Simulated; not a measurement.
Single-point calculation, with input and output: Si32C33 (charge −1) (part 2 of 2)

Si32C33 (defect cell, 65 atoms in the cell, total charge −1); DFT, r2SCAN, PAW, plane waves; cutoff 500 eV, 1×1×1 k-mesh, Fermi–Dirac smearing of 0.01 eV.

**Output, continued**
```
  k-point 0 ↑: bands = ["-6.8516", "-6.2258", "-5.7166", "-5.6559", "-5.2747", "-4.9216", "-4.8705", "-4.5337", "-4.1752", "-4.1317", "-4.0844", "-3.8012", "-3.4977", "-3.4729", "-3.4537", "-3.4091", "-3.3718", "-3.2192", "-3.0778", "-3.0365", "-2.6607", "-2.4950", "-2.4562", "-2.2885", "-2.1355", "-2.1211", "-2.0428", "-1.9487", "-1.9273", "-1.8979", "-1.8576", "-1.8390", "0.3104", "0.8936", "1.0112", "1.3216", "1.5515", "1.6866", "1.7337", "1.7487",
      "1.9213", "1.9532", "1.9749", "2.0001", "2.0085", "2.0290", "2.0465", "2.0935", "2.4057", "2.4863", "2.5681", "2.5845", "2.5937", "2.6692", "3.5870", "3.6900", "3.9312", "3.9623", "4.0232", "4.0357", "4.0651", "4.1319", "4.1787", "4.1966", "4.2423", "4.2913", "4.4806", "4.5146", "4.5550", "4.9792", "5.0987", "5.2048", "5.2795", "5.3851", "5.5579", "5.5959", "5.6417", "5.6609", "5.7401", "5.7806",
      "5.8203", "5.8399", "5.8527", "5.8621", "5.9050", "5.9382", "5.9949", "6.2540", "6.2814", "6.3594", "6.3712", "6.4205", "6.4641", "6.7875", "6.8728", "6.9139", "6.9625", "7.0172", "7.0479", "7.0697", "7.1719", "7.2033", "7.2970", "7.3407", "7.3559", "7.3939", "7.4193", "7.4390", "7.4523", "7.4823", "7.5070", "7.7355", "7.7898", "7.8501", "7.9072", "8.0000", "8.0576", "8.1216", "8.2134", "8.3741",
      "8.3892", "8.4189", "8.4507", "8.6979", "8.7717", "8.8186", "8.9706", "9.1878", "9.2404", "10.6945", "11.3273", "11.9890", "12.3108", "12.5620", "13.3904", "13.5040", "13.6626", "13.9660", "14.1243", "14.1674", "14.2353", "14.2771", "14.3260", "14.3515", "14.4534", "14.6932", "15.0132", "15.1362", "15.1649", "15.2256", "15.2538", "15.2657", "15.3197", "15.3416", "15.4059", "15.4377", "15.5365", "15.6020", "15.6858", "15.7442",
      "15.9778", "16.1265", "16.2748", "16.3259", "16.4326", "16.5149", "16.5907", "16.9273", "17.0249", "17.1572", "17.1920", "17.2711", "17.3861", "17.4297", "17.4680", "17.4902", "17.5097", "17.5402", "17.5637", "17.5937", "17.6392", "17.6596", "17.6839", "17.7249", "17.7709", "17.8463", "17.9508", "17.9745", "17.9882", "18.0508", "18.0951", "18.1150", "18.1497", "18.1603", "18.2038", "18.2379", "18.2750"]
  k-point 0 ↓: bands = ["-6.6762", "-6.1114", "-5.7007", "-5.6492", "-5.2265", "-4.9074", "-4.8636", "-4.4952", "-4.1618", "-4.1139", "-4.0777", "-3.7841", "-3.4840", "-3.4616", "-3.4449", "-3.3905", "-3.3671", "-3.2119", "-3.0634", "-3.0291", "-2.6401", "-2.4818", "-2.4495", "-2.2764", "-2.1227", "-2.1119", "-2.0339", "-1.9378", "-1.9225", "-1.8849", "-1.8496", "-1.8332", "0.5661", "0.9121", "1.0329", "1.4138", "1.5840", "1.7159", "1.7499", "1.7957",
      "1.9630", "1.9648", "1.9858", "2.0060", "2.0202", "2.0356", "2.0593", "2.1053", "2.4264", "2.5102", "2.5865", "2.5982", "2.6107", "2.6785", "3.6616", "3.7337", "3.9695", "4.0034", "4.0318", "4.0555", "4.0752", "4.1449", "4.1858", "4.2318", "4.2649", "4.3094", "4.4960", "4.5352", "4.5742", "5.0255", "5.1372", "5.2231", "5.3233", "5.4256", "5.5758", "5.6175", "5.6595", "5.6752", "5.7603", "5.7986",
      "5.8309", "5.8523", "5.8643", "5.8783", "5.9304", "5.9670", "6.0141", "6.2638", "6.2913", "6.3688", "6.3879", "6.4382", "6.4975", "6.8212", "6.8988", "6.9323", "6.9822", "7.0554", "7.0727", "7.0983", "7.1840", "7.2094", "7.3096", "7.3626", "7.3793", "7.4001", "7.4283", "7.4486", "7.4605", "7.5068", "7.5292", "7.7507", "7.8056", "7.8692", "7.9174", "8.0267", "8.0736", "8.1290", "8.2401", "8.3903",
      "8.4027", "8.4254", "8.4619", "8.7239", "8.7853", "8.8300", "9.0420", "9.2063", "9.2868", "10.8383", "12.0041", "12.1357", "12.5905", "13.0470", "13.4107", "13.5320", "13.7282", "13.9843", "14.1480", "14.1804", "14.2523", "14.2914", "14.3405", "14.3674", "14.5308", "14.7178", "15.0306", "15.1531", "15.1795", "15.2397", "15.2664", "15.2769", "15.3359", "15.3522", "15.4304", "15.4531", "15.5517", "15.6251", "15.7030", "15.7667",
      "16.0264", "16.1547", "16.2905", "16.3388", "16.4505", "16.5408", "16.6314", "16.9443", "17.0517", "17.1737", "17.2169", "17.2821", "17.3998", "17.4389", "17.4771", "17.4983", "17.5199", "17.5528", "17.5730", "17.6077", "17.6525", "17.6700", "17.6965", "17.7401", "17.7860", "17.8595", "17.9622", "17.9855", "17.9990", "18.0617", "18.1036", "18.1286", "18.1639", "18.1707", "18.2176", "18.2549", "18.2850"]
--- Löwdin populations: 65 sites ---
  site symbol       q [e]    m [muB]
     0     Si      2.9077     0.0015
     1     Si      2.8932     0.0116
     2     Si      2.9085     0.0006
     3     Si      2.8980     0.0035
     4     Si      2.9004     0.0050
     5     Si      2.8954     0.0017
     6     Si      2.9002     0.0031
     7     Si      2.8608     0.0225
     8     Si      2.9073     0.0012
     9     Si      2.8934     0.0002
    10     Si      2.9105     0.0006
    11     Si      2.9065     0.0023
    12     Si      2.9052     0.0106
    13     Si      2.9072     0.0023
    14     Si      2.9062     0.0019
    15     Si      2.9216    -0.0256
    16     Si      2.9096     0.0011
    17     Si      2.9063     0.0010
    18     Si      2.9124     0.0010
    19     Si      2.9038    -0.0001
    20     Si      2.9056     0.0170
    21     Si      2.8940    -0.0007
    22     Si      2.9017     0.0038
    23     Si      2.8830     0.0372
    24     Si      2.9085     0.0013
    25     Si      2.9070     0.0017
    26     Si      2.9123     0.0014
    27     Si      2.8993     0.0003
    28     Si      2.9049     0.0026
    29     Si      2.8967     0.0015
    30     Si      2.9019     0.0029
    31     Si      2.8285    -0.0066
    32      C      5.0307     0.0005
    33      C      5.0501     0.0142
    34      C      5.0375     0.0006
    35      C      5.0278    -0.0003
    36      C      5.0474     0.0024
    37      C      5.0209    -0.0007
    38      C      5.0267     0.0000
    39      C      4.7611     0.0294
    40      C      5.0264     0.0017
    41      C      5.0375     0.0341
    42      C      5.0327     0.0024
    43      C      5.0242     0.0002
    44      C      5.0315     0.0019
    45      C      5.0322     0.0004
    46      C      5.0377     0.0018
    47      C      5.0274     0.0564
    48      C      5.0300    -0.0014
    49      C      5.0318    -0.0019
    50      C      5.0222    -0.0021
    51      C      5.0419    -0.0016
    52      C      5.0347    -0.0019
    53      C      5.0344    -0.0006
    54      C      5.0413    -0.0009
    55      C      5.0271    -0.0016
    56      C      5.0292     0.0017
    57      C      5.0277     0.0010
    58      C      5.0342     0.0006
    59      C      5.0314     0.0006
    60      C      5.0258     0.0000
    61      C      5.0321     0.0080
    62      C      5.0142     0.0196
    63      C      5.0237     0.0015
    64      C      4.6032     0.6701
  spilling = 0.010980 (of n_electrons = 261.000000)
```

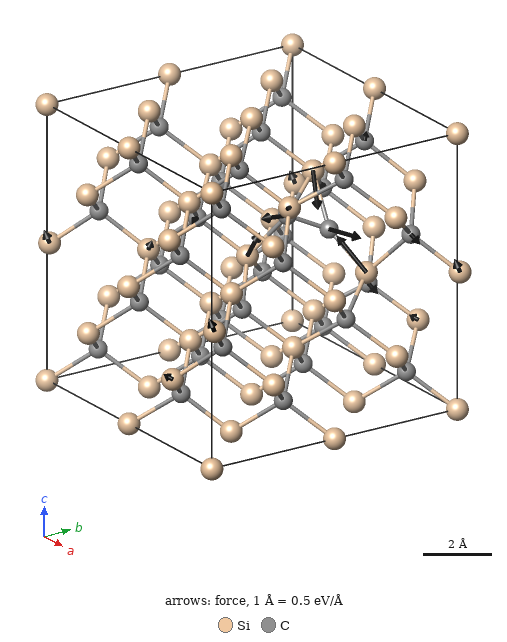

**Figure 1.** Forces on the atoms as black arrows (ball-and-stick view of the cell of the calculation, seen at an oblique angle); the smallest are left out. The largest act on Si16 (0.71 eV/Å); Si32 (0.66 eV/Å); C65 (0.53 eV/Å); C40 (0.47 eV/Å), among others. Atoms are counted from 1 in the order of the input and aren't labelled in the picture. 

The run was set up as follows.

**Input**
```yaml
crystal:
  lattice:
    - [8.713706, 0.000000, 0.000000]
    - [0.000000, 8.713706, 0.000000]
    - [0.000000, 0.000000, 8.713706]
  atoms:
    - { symbol: Si, position: [0.000367, 0.999566, 0.998905] }
    - { symbol: Si, position: [0.007460, 0.005718, 0.497930] }
    - { symbol: Si, position: [0.999589, 0.499579, 0.000228] }
    - { symbol: Si, position: [0.000205, 0.500061, 0.500473] }
    - { symbol: Si, position: [0.499929, 0.998343, 0.002070] }
    - { symbol: Si, position: [0.502363, 0.994436, 0.500731] }
    - { symbol: Si, position: [0.498302, 0.498771, 0.000714] }
    - { symbol: Si, position: [0.490987, 0.486660, 0.503127], spin: 0.167 }
    - { symbol: Si, position: [0.249497, 0.248743, 0.000905] }
    - { symbol: Si, position: [0.248239, 0.246682, 0.500208] }
    - { symbol: Si, position: [0.247331, 0.749388, 0.002679] }
    - { symbol: Si, position: [0.249492, 0.748987, 0.501361] }
    - { symbol: Si, position: [0.750010, 0.246607, 0.001552] }
    - { symbol: Si, position: [0.749733, 0.248286, 0.500658] }
    - { symbol: Si, position: [0.748831, 0.748371, 0.000177] }
    - { symbol: Si, position: [0.777958, 0.778372, 0.472119], spin: 0.167 }
    - { symbol: Si, position: [0.251547, 0.999577, 0.249843] }
    - { symbol: Si, position: [0.246892, 0.998742, 0.750628] }
    - { symbol: Si, position: [0.250216, 0.499919, 0.251032] }
    - { symbol: Si, position: [0.248998, 0.498431, 0.752501] }
    - { symbol: Si, position: [0.752167, 0.006221, 0.242634] }
    - { symbol: Si, position: [0.749658, 0.995243, 0.748118] }
    - { symbol: Si, position: [0.749611, 0.500449, 0.250850] }
    - { symbol: Si, position: [0.748625, 0.485172, 0.760663], spin: 0.167 }
    - { symbol: Si, position: [0.001074, 0.251031, 0.249291] }
    - { symbol: Si, position: [0.000055, 0.248944, 0.750457] }
    - { symbol: Si, position: [0.004503, 0.750560, 0.245885] }
    - { symbol: Si, position: [0.000558, 0.748941, 0.748259] }
    - { symbol: Si, position: [0.500004, 0.248649, 0.250484] }
    - { symbol: Si, position: [0.498686, 0.244709, 0.751737] }
    - { symbol: Si, position: [0.502489, 0.749489, 0.250736] }
    - { symbol: Si, position: [0.494634, 0.751231, 0.754955], spin: 0.167 }
    - { symbol: C, position: [0.125249, 0.124373, 0.125565] }
    - { symbol: C, position: [0.126076, 0.127068, 0.626184] }
    - { symbol: C, position: [0.125497, 0.624014, 0.125455] }
    - { symbol: C, position: [0.125353, 0.623283, 0.625679] }
    - { symbol: C, position: [0.624669, 0.126868, 0.123719] }
    - { symbol: C, position: [0.625350, 0.122132, 0.625426] }
    - { symbol: C, position: [0.625144, 0.623490, 0.125543] }
    - { symbol: C, position: [0.592403, 0.580810, 0.661419], spin: 0.167 }
    - { symbol: C, position: [0.374333, 0.373951, 0.126942] }
    - { symbol: C, position: [0.368201, 0.365373, 0.628248] }
    - { symbol: C, position: [0.375033, 0.873676, 0.126602] }
    - { symbol: C, position: [0.370041, 0.874776, 0.626632] }
    - { symbol: C, position: [0.874674, 0.374907, 0.125543] }
    - { symbol: C, position: [0.875111, 0.374269, 0.625338] }
    - { symbol: C, position: [0.876554, 0.875038, 0.123388] }
    - { symbol: C, position: [0.889185, 0.884855, 0.623010] }
    - { symbol: C, position: [0.376087, 0.123393, 0.376506] }
    - { symbol: C, position: [0.373388, 0.121705, 0.877024] }
    - { symbol: C, position: [0.377559, 0.623980, 0.378599] }
    - { symbol: C, position: [0.368396, 0.624950, 0.881811] }
    - { symbol: C, position: [0.877166, 0.126780, 0.373886] }
    - { symbol: C, position: [0.874682, 0.123461, 0.874511] }
    - { symbol: C, position: [0.882305, 0.625007, 0.369207] }
    - { symbol: C, position: [0.873287, 0.623589, 0.873261] }
    - { symbol: C, position: [0.125532, 0.374891, 0.375958] }
    - { symbol: C, position: [0.123886, 0.373630, 0.876886] }
    - { symbol: C, position: [0.127326, 0.875269, 0.373912] }
    - { symbol: C, position: [0.123797, 0.873702, 0.876196] }
    - { symbol: C, position: [0.625445, 0.374844, 0.376449] }
    - { symbol: C, position: [0.622369, 0.365682, 0.882704] }
    - { symbol: C, position: [0.628131, 0.886321, 0.361243] }
    - { symbol: C, position: [0.624711, 0.873897, 0.879187] }
    - { symbol: C, position: [0.642326, 0.717605, 0.598257], spin: 0.167 }
  symmetry: { detect: false }
kpoints:
  mp_grid: { grid: [1, 1, 1], shift: [0.25, 0.25, 0.25] }
hamiltonian:
  xc: r2scan
total_charge: -1
magnetization:
  spin_polarized: true
scf:
  occupations: { method: fermi_dirac, width: 0.01 }
output:
  forces: true
  eigenvalues: true
  populations: true
  charged_corrections: { epsilon: 9.7 }
  eigenstates: { kpoints: [[0.25, 0.25, 0.25]], e_range: [-6.0, 6.0], localisation: true }
```

**Key numbers**

| quantity | value |
| --- | --- |
| outcome | converged |
| electrons treated | 261 |
| free energy | −28756.2453 eV |
| Fermi energy | 11.657 eV |
| net moment of the cell | 1.00 μB |
| largest force (length of the vector) | 0.706 eV/Å |
| hardware | 7 threads of Arm Neoverse-V2, shared host |
| wall time | 52 s (CPU time 5.7 min) |
| peak memory | 2.9 GiB |

**Notes**

The program warns: no lower state was ruled out. The k-point mesh may be coarse for a cell of this size, so the results may not be converged.
